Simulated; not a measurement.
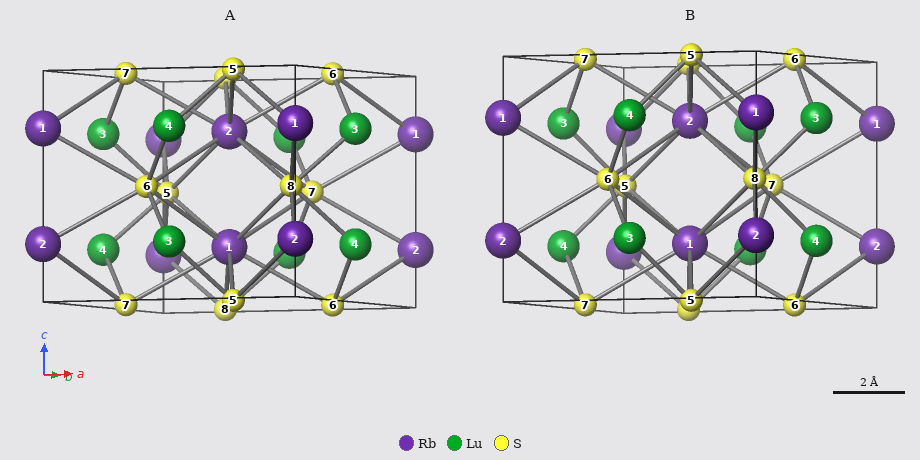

Two geometries of a crystal of RbLuS₂ (built on the NaAlTe2-140 type type), drawn at one scale. One is the start of a relaxation, the other its converged end. The picture is a ball-and-stick view of the conventional cell (2 times the calculation's cell), seen from a free direction. Lengths and directions refer to the drawn axes.

These are results of DFT, PBEsol, plane waves, PAW, not measurements. Settings: plane-wave cutoff 420 eV; k-point mesh 4 × 4 × 4; occupations fermi dirac; smearing width 0.03 eV; no spin polarisation; cell and atoms relaxed; force threshold 0.01 eV/Å; at most 120 steps.

Which one is relaxed?

Answer. Structure B is the relaxed one. The energy falls by 0.265 eV per cell of the calculation in 3 accepted moves (4 points after the start). Largest force component: 0.13 eV/Å at the start, 0.0009 eV/Å at the end. Pressure: 2.24 GPa at the start and 0.03 GPa at the end. The SCF was repeated once at an unchanged geometry on a basis and grid sized afresh for the cell, which shifted the energy by 2.4 meV per cell of the calculation at most. The largest moves relative to the cell, 0.080 Å, are those of S5, S6, S7 and S8. S7 goes along [−1 1 0]. Lu and Rb stay in place. The volume changes by +6.9 %, with a = b 7.947 → 7.974 Å (+0.3 %), c 6.587 → 6.992 Å (+6.1 %). Among the contacts that change: Rb1–Rb2 3.294 → 3.496 Å, Lu3–Lu4 3.294 → 3.496 Å, Rb1–S5 3.372 → 3.452 Å, Lu3–S5 2.542 → 2.554 Å. Bond angles that change, for instance: S5–Lu3–S8 99.2° → 93.6°, Lu3–S7–Lu4 80.8° → 86.4°, Rb1–S7–Rb2 112.9° → 109.5°. The space group stays I4/mcm (No. 140). The run took 20 s on 4 threads of Arm Neoverse V1, with other jobs on the host, peak memory 0.7 GiB.
